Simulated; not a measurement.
# RuN: one candidate of a structure search

Where does this trial cell of RuN go when cell and atoms are let free?

Computed with an electronic-structure code (DFT PBE, scalar-relativistic, plane waves, PAW, unless a step's input says otherwise).

**1. The starting structure**

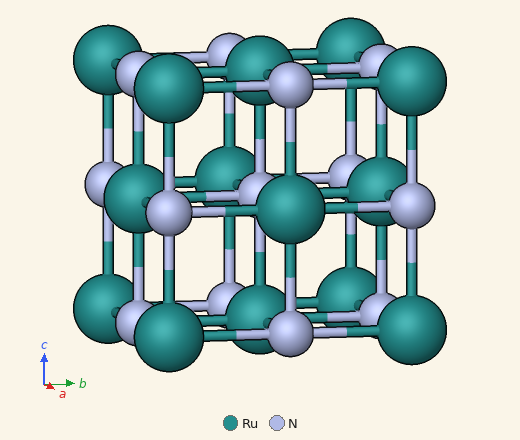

The starting structure, seen slightly off an axis (ruthenium teal, nitrogen light blue). Atoms on the faces are drawn again on the opposite ones. The cell drawn here is the conventional one.

As a file:

```cif
data_structure
_symmetry_space_group_name_H-M 'Fm-3m'
_symmetry_Int_Tables_number 225
_cell_length_a 4.2469
_cell_length_b 4.2469
_cell_length_c 4.2469
_cell_angle_alpha 90.000
_cell_angle_beta 90.000
_cell_angle_gamma 90.000
_cell_volume 76.60
loop_
_atom_site_label
_atom_site_type_symbol
_atom_site_symmetry_multiplicity
_atom_site_Wyckoff_symbol
_atom_site_fract_x
_atom_site_fract_y
_atom_site_fract_z
_atom_site_occupancy
Ru1 Ru 4 a 0.00000 0.00000 0.00000 1
N1 N 4 b 0.50000 0.00000 0.00000 1
```

The cell is invented: species swapped into a database cell of WN (Fm-3m, No. 225), with Ru on the W sites. The dimensions are guesses.

**2. A first look at the guess**

File input.yaml:

```yaml
crystal:
  lattice:
    - [0.0, 2.12343738, 2.12343738]
    - [2.12343738, 0.0, 2.12343738]
    - [2.12343738, 2.12343738, 0.0]
  atoms:
    - { symbol: Ru, position: [0.0, 0.0, 0.0], spin: 1.0 }
    - { symbol: "N", position: [0.5, 0.5, 0.5] }
basis:
  ecutwfc: 420
kpoints:
  mp_grid: { grid: [8, 8, 8] }
hamiltonian:
  xc: pbe
scf:
  occupations: { method: gaussian, width: 0.1 }
  lower_state_search: "off"
output:
  forces: true
  stress: true
  eigenvalues: true
  populations: true
magnetization:
  spin_polarized: true
```

Launch:

```bash
$ dft run input.yaml --threads 1 --pin off --max-ram 2560MiB --backend cpu --events-out ev --progress --plain --runs-dir out
```

Log (excerpt; [...] marks lines left out):

```text
Warning: RAYON_NUM_THREADS=1 ignored (pool sized by the plan → 1); use --threads N
[...]
Pseudopotentials: kind: paw
Pseudopotential: Ru, paw, valence charge 16, recommended cutoff 420 eV (normal), Ru.paw
Pseudopotential: N, paw, valence charge 5, recommended cutoff 420 eV (normal), N.paw
Functional definition: PBE
[...]
Crystal: 2 atoms, lattice volume = 19.149 Å³
Basis set: ecut = 420 eV, 339 PW (Γ), exchange–correlation on 48×48×48 points (8 copies of the dense FFT grid, shifted against one another)
Bands: 15, of which v1, the nominal top of the filled ones, is band 11 counted from 1 (10 counted from 0)
Symmetry: 48 space group operations
Space group: Fm-3m (ITA 225), of the structure as read, at distance tolerance 2.7e-5 Å
[...]
Fermi energy:    21.256804 eV
[...]
--- Forces (eV/Å), atoms counted from 1 ---
  atom   1  Ru    -0.00000000    -0.00000000    -0.00000000
  atom   2  N      0.00000000    -0.00000000    -0.00000000
[...]
--- Stress (GPa, compression-positive) ---
       13.734537       0.000000       0.000000
       -0.000000      13.734537       0.000000
       -0.000000       0.000000      13.734537
  P = ⅓ Tr σ = 13.7345 GPa (137.345 kbar)
--- Band table (eV; the first three rows and the last of 58) ---
  k-point 0 ↑: bands = ["-52.2798", "-22.1507", "-22.1507", "-22.1507", "3.3609", "17.8349", "17.8349", "17.8349", "18.5373", "18.5373", "18.5373", "19.0288", "19.0288", "25.6246", "33.5555"]
[...]
--- Löwdin populations: 2 sites ---
  site symbol       q [e]    m [muB]
     0     Ru     15.2906     0.3315
     1      N      5.6483     0.0737
  spilling = 0.002913 (of n_electrons = 21.000000)
```

Wall time 2.6 s (1 thread of Intel Xeon 6975P-C (Granite Rapids), shared host); peak memory 0.29 GiB.

By site:

```csv
atom,moment in the atom's sphere (μB),Löwdin electrons
Ru1,0.28,15.29
N2,0.06,5.65
```

Read-out: pressure 13.7 GPa, largest force 0.00 eV/Å, gap on this mesh none (metal). A guess like this is first relaxed loosely on the coarse mesh.

(Part 1 of 3 ends here.)
